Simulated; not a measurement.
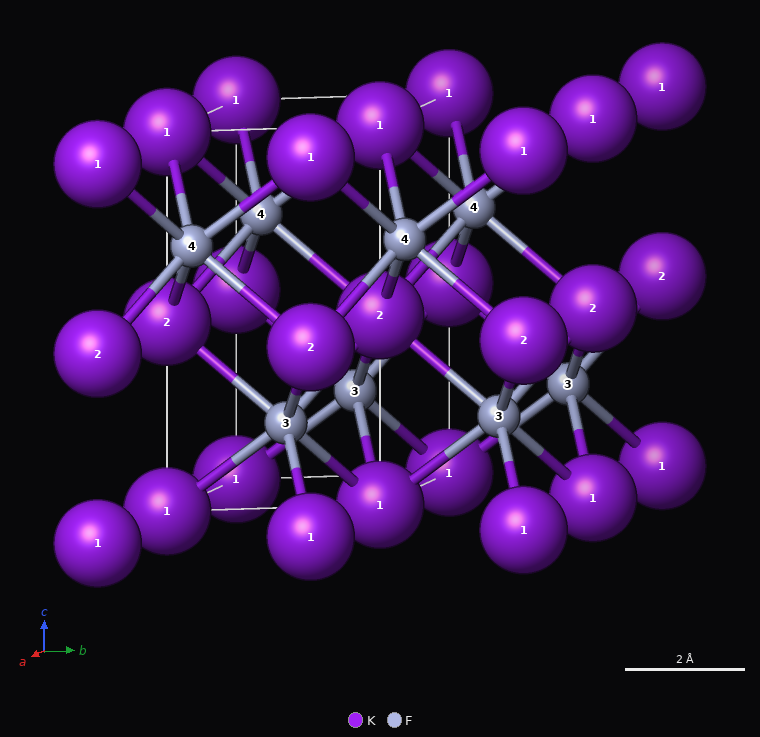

**Figure 1.** The structure (ball-and-stick view of the cell of the calculation, repeated 2 × 2 × 1, seen slightly off an axis; atoms are numbered from 1 in the order of the input).

KF: phonon calculation

KF (P6₃/mmc, 4 atoms in the cell), computed with DFT, PBEsol, plane waves, PAW, no spin polarisation.

The structure was built on a prototype by a generator. The geometry comes from this level: PBEsol. Figures and captions count atoms from 1; the log counts them from 0 in places.

## Output
```
Engine: dft, x86_64-unknown-linux-gnu
Pseudopotentials: kind: paw
Pseudopotential: K, paw, valence charge 9, recommended cutoff 420 eV (normal), K.paw
Pseudopotential: F, paw, valence charge 7, recommended cutoff 420 eV (normal), F.paw
Functional definition: PBEsol
  exchange = pbesol_x
  correlation = pbesol_c
Crystal: 4 atoms, lattice volume = 74.796 Å³
Basis set: ecut = 420 eV, 1449 PW (Γ), exchange–correlation on 50×50×96 points (8 copies of the dense FFT grid, shifted against one another)
Bands: 20, of which v1, the nominal top of the filled ones, is band 16 counted from 1 (15 counted from 0)
Symmetry: 24 space group operations
k-points: 47 of 144 (irreducible under 2 space group operations, time reversal used)
Non-local potential: K, projectors of the file, l = 0: 3, l = 1: 2, l = 2: 2
Non-local potential: F, projectors of the file, l = 0: 2, l = 1: 2, l = 2: 1
PAW form: soft (Blöchl's): semilocal exchange-correlation on the pseudo side does not see the compensation charge
PAW frozen core: K, regenerated for the run's functional, and the local potential with it (the file was generated under x = pbe(κ = 0.804, μ = 0.2195149727645171), c = pbe(β = 0.06672455060314922))
PAW frozen core: F, regenerated for the run's functional, and the local potential with it (the file was generated under x = pbe(κ = 0.804, μ = 0.2195149727645171), c = pbe(β = 0.06672455060314922))
PAW one-centre angular grid: K, 110 points (default); XC on 64 Gauss nodes
PAW one-centre angular grid: F, 110 points (default); XC on 64 Gauss nodes
Initial density: superposition of atomic densities (neutral atoms: chi_scale 0, normalization atom), corrected by the library's trained network
Initial wavefunctions: pseudopotential atomic-orbital guess
Functional: x = pbesol(κ = 0.804, μ = 0.12345679012345678), c = pbesol(β = 0.046)
SCF iter   1: F=—  HF=-4638.071198 eV  |F-HF|=—  |Δ(HF+E_count)|=         —  Δρ=1.06e-2  dr2=5.47e-2  ethr=1.77e-3  ⟨swp⟩=4.4  Hψ=4041  notcnv=0  defer=61
preconditioner: auto → Resta (q_TF=auto, 2.368 Å⁻¹)  ε∞=3.0  [insulator: Δε(μ)=5.942 eV  Ē_g=16.212 eV  n_scr=22 (ndim 8)  ℏωp=22.7 eV  f_vac=0.128  ε∞_Penn≈3.0]
SCF iter   2: F=—  HF=-4638.055441 eV  |F-HF|=—  |Δ(HF+E_count)|=   1.58e-2  Δρ=3.09e-3  dr2=3.40e-3  ethr=1.71e-4  ⟨swp⟩=2.0  Hψ=2070  notcnv=0  defer=92
SCF iter   3: F=—  HF=-4638.054717 eV  |F-HF|=—  |Δ(HF+E_count)|=   7.24e-4  Δρ=8.48e-4  dr2=4.03e-4  ethr=1.06e-5  ⟨swp⟩=2.0  Hψ=1620  notcnv=0  defer=94
SCF iter   4: F=—  HF=-4638.054810 eV  |F-HF|=—  |Δ(HF+E_count)|=   9.31e-5  Δρ=1.56e-4  dr2=1.66e-5  ethr=1.26e-6  ⟨swp⟩=2.0  Hψ=1596  notcnv=0  defer=94
SCF iter   5: F=—  HF=-4638.054838 eV  |F-HF|=—  |Δ(HF+E_count)|=   2.73e-5  Δρ=2.34e-5  dr2=4.82e-7  ethr=5.20e-8  ⟨swp⟩=2.1  Hψ=1606  notcnv=0  defer=61
SCF iter   6: F=—  HF=-4638.054840 eV  |F-HF|=—  |Δ(HF+E_count)|=   2.33e-6  Δρ=3.78e-6  dr2=9.58e-9  ethr=1.51e-9  ⟨swp⟩=2.0  Hψ=1606  notcnv=0
SCF iter   7: F=—  HF=-4638.054840 eV  |F-HF|=—  |Δ(HF+E_count)|=   3.18e-8  Δρ=6.74e-7  dr2=3.90e-10  ethr=2.99e-11  ⟨swp⟩=2.1  Hψ=1566  notcnv=0
SCF iter   8: F=-4638.054840 eV  HF=-4638.054840 eV  |F-HF|=2.00e-11  |Δ(HF+E_count)|=   1.18e-9  Δρ=9.70e-8  dr2=7.28e-12  ethr=1.00e-12  ⟨swp⟩=7.9  Hψ=5512  notcnv=0
SCF 1 converged in 8 iterations: F = -4638.054840 eV  dr2 = 7.28e-12
  greatest PAW one-centre occupation: 0.987 electrons in one spin orbital (limit 2), on the K atom at site 1 (counted from 0), in its partial waves of l = 0
```

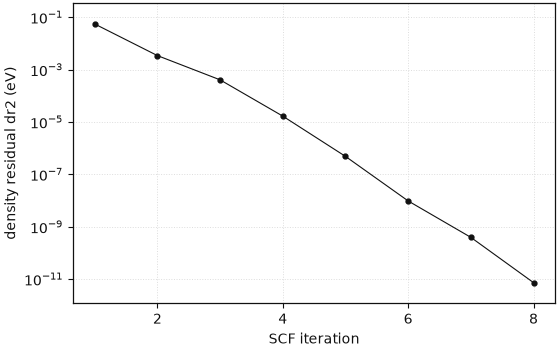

**Figure 2.** Convergence of the self-consistent field: density residual dr2 against the SCF iteration. The residual falls at every step.

```
DFPT response loops at Γ: preconditioner auto → none (the input reference at scf.mixing.eps_inf says where Resta's filter doesn't serve); β = 0.50; Broyden in place of MSR1
SCF converged after 8 iterations
Free energy (F): -4638.054840 eV
Harris-Foulkes:  -4638.054840 eV  (|F-HF|=2.00e-11)
Internal energy: -4638.054840 eV  (E = F + TS)
E sigma→0 (E₀):  -4638.054840 eV
Fermi energy:    1.548219 eV
--- Per-component energies (eV) ---
  E_band       = -247.957141
  E_kinetic    = 922.523396
  E_local      = -2212.221053  (includes V_loc(G=0)·N_el)
  E_nonlocal   = 174.470279
  E_hartree    = 795.179374
  E_xc         = -426.539271
  E_vxc        = -533.190997  (∫ρ·V_xc dr)
  E_paw        = -1910.513771  (= ΣΔE_a)
  E_vpaw       = -189.901580  (= ΣTr[D̂ρ^β])
  E_aug_tail   = 0.004043  (compensation charges beyond the density's cutoff)
  E_ewald      = -1981.258492
  E_core_change = 0.300656  (= ΣΔE_core)
  E_smearing   = -0.000000  (= −TS)
  E_closure    = 0.000000  (closes the sum)
  Σ components = -4638.054840   (vs F -4638.054840, Δ=0.00e0)
--- Band table (eV; the first three rows and the last of 47) ---
  k-point 0: bands = ["-24.5738", "-24.4218", "-17.1469", "-17.0248", "-8.3263", "-7.8700", "-7.8700", "-7.7403", "-7.7403", "-7.6720", "0.6971", "1.2451", "1.2451", "1.4701", "1.5482", "1.5482", "7.6493", "10.5372", "10.9216", "11.8267"]
  k-point 1: bands = ["-24.5521", "-24.4446", "-17.1279", "-17.0415", "-8.2372", "-7.8514", "-7.8514", "-7.7751", "-7.7597", "-7.7597", "0.7920", "1.2888", "1.2888", "1.3343", "1.5033", "1.5033", "8.0292", "10.1533", "10.8790", "12.0621"]
  k-point 2: bands = ["-24.4989", "-24.4989", "-17.0836", "-17.0836", "-8.0131", "-8.0131", "-7.8059", "-7.8059", "-7.8059", "-7.8059", "1.0437", "1.0437", "1.3953", "1.3953", "1.3953", "1.3953", "8.9861", "8.9861", "11.6524", "11.6524"]
  k-point 46: bands = ["-24.4603", "-24.3747", "-17.0929", "-17.0656", "-8.4071", "-8.2434", "-8.1906", "-8.0290", "-7.9444", "-7.7229", "0.8855", "1.0794", "1.1534", "1.2280", "1.3505", "1.4313", "10.2733", "10.9860", "11.7371", "11.8851"]
--- Phonons (Γ-DFPT): 4 representative perturbations + reference, on 47 of 144 k-points (Σ response iterations 12) ---
  k mesh reduced under 2 symmetry operations, with k and −k counted as one. Each operation leaves every solved perturbation unchanged. A smaller set is not considered because the run solves the response to a homogeneous field
  ASR residual: 2.263e-4 → 0.000e0 eV/Å²; symmetrization residual: 1.979e-5 eV/Å²
  ASR residual per site (eV/Å²): 2.26e-4 2.26e-4 4.08e-5 4.08e-5
  Γ frequencies (cm⁻¹): 0.00 0.00 0.00 84.37 84.37 158.68 158.68 173.28 173.28 182.46 217.08 261.95
  ε∞ (high-frequency dielectric tensor):
        2.012343     0.000000     0.000000
       -0.000000     2.012343    -0.000000
       -0.000000    -0.000000     2.057370
  ε⁰ (static dielectric tensor: ions relaxed, cell fixed):
        6.363533     0.000000    -0.000000
        0.000000     6.363533     0.000000
       -0.000000     0.000000     6.370998
  ε⁰ − ε∞ (ionic part):
        4.351190     0.000000    -0.000000
        0.000000     4.351190     0.000000
       -0.000000     0.000000     4.313628
  softest optical mode at Γ: 84.37 cm⁻¹; the repairs (sum rule, projections) moved no ω² at Γ by more than (2.23 cm⁻¹)²
  Born effective charges Z* (e; rows j = field, columns β = displacement):
    site 0:
         1.12675   -0.00000   -0.00000
         0.00000    1.12675   -0.00000
        -0.00000    0.00000    1.18133
    site 1:
         1.12675    0.00000    0.00000
         0.00000    1.12675    0.00000
        -0.00000   -0.00000    1.18133
    site 2:
        -1.12675    0.00000    0.00000
         0.00000   -1.12675    0.00000
         0.00000   -0.00000   -1.18133
    site 3:
        -1.12675    0.00000    0.00000
        -0.00000   -1.12675    0.00000
         0.00000   -0.00000   -1.18133
  Z* charge neutrality: 3.431e-5 e pre-enforcement
  k-mesh period / interband length: 21.9 Å / 0.84 Å = 26.11 at k = (0.0000, 0.0000, 0.0000), direct gap 6.101 eV — 14 or more, which is no proof of convergence
  optical modes at Γ without the LO–TO term, one row a degenerate level:
      ω (cm⁻¹)  modes    IR ((D/Å)²/amu)
         84.37      2             0.0000
        158.68      2             0.0000
        173.28      2             9.1634
        182.46      1             5.0363
        217.08      1             0.0000
        261.95      1             0.0000
  optical modes at Γ + LO–TO along q̂ = [1.0000, 0.0000, 0.0000]:
      ω (cm⁻¹)  modes    IR ((D/Å)²/amu)
         84.37      2             0.0000
        158.68      2             0.0000
        173.28      1             4.5817
        182.46      1             5.0363
        217.08      1             0.0000
        261.95      1             0.0000
        308.14      1             4.5817
  optical modes at Γ + LO–TO along q̂ = [0.0000, 1.0000, 0.0000]:
      ω (cm⁻¹)  modes    IR ((D/Å)²/amu)
         84.37      2             0.0000
        158.68      2             0.0000
        173.28      1             4.5817
        182.46      1             5.0363
        217.08      1             0.0000
        261.95      1             0.0000
        308.14      1             4.5817
  optical modes at Γ + LO–TO along q̂ = [0.0000, 0.0000, 1.0000]:
      ω (cm⁻¹)  modes    IR ((D/Å)²/amu)
         84.37      2             0.0000
        158.68      2             0.0000
        173.28      2             9.1634
        217.08      1             0.0000
        261.95      1             0.0000
        321.09      1             5.0363
--- Phonons (arbitrary-q DFPT): 1 explicit q-point ---
  q = [0, 0, 0] (of the zone-centre solve; hermiticity 4.75e-6, symmetrization 2.88e-6): -0.00 0.00 0.00 84.37 84.37 158.68 158.68 173.28 173.28 182.46 217.08 261.95
  sum rule: each row above includes the acoustic sum rule's correction from the zone centre's row sums; it moved no ω² by more than (1.25 cm⁻¹)²
```

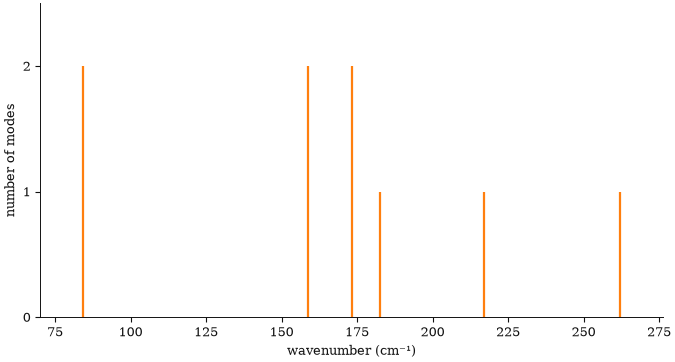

**Figure 3.** Optical phonons at the zone centre (no LO–TO term); neighbouring modes closer than 3 cm⁻¹ are counted in one stick. 9 modes from 84 to 262 cm⁻¹, none imaginary.

The run was set up as follows.

## Input
```yaml
crystal:
  lattice:
    - [3.6558975552, 0.0, 0.0]
    - [-1.8279487776, 3.1661001565, 0.0]
    - [0.0, 0.0, 6.4618784383]
  atoms:
    - { symbol: K, position: [0.0, 0.0, 0.0] }
    - { symbol: K, position: [0.0, 0.0, 0.5] }
    - { symbol: F, position: [0.3333333333, 0.6666666667, 0.25] }
    - { symbol: F, position: [0.6666666667, 0.3333333333, 0.75] }
kpoints:
  mp_grid: { grid: [6, 6, 4] }
hamiltonian:
  xc: pbesol
scf:
  occupations: { method: fixed }
phonons:
  method: dfpt
  dielectric: true
  qpoints: [[0, 0, 0]]
  rigid_motions: translations
```

Launch command:
```bash
dft run input.yaml --threads 2 --pin off --max-ram 2211MiB --backend cpu --events-out ev --progress --plain --runs-dir out
```

## Results in brief

| quantity | value |
| --- | --- |
| outcome | converged |
| space group (tolerance 0.01 Å) | P6₃/mmc (194) |
| electrons treated | 32 |
| free energy | −4638.0548 eV |
| Fermi energy | 1.548 eV |
| gap on the k-point mesh | 6.10 eV |
| ε∞ (xx, yy, zz) | 2.01, 2.01, 2.06 |
| Born charges (mean of the diagonal) | K1, K2 (1.14 e); F3, F4 (−1.14 e) |
| hardware | 2 threads of Intel Xeon @ 2.50GHz (Skylake/Cascade Lake), 189 GiB of memory available, shared host |
| wall time | 64 s (CPU time 1.9 min) |
| peak memory | 0.6 GiB |
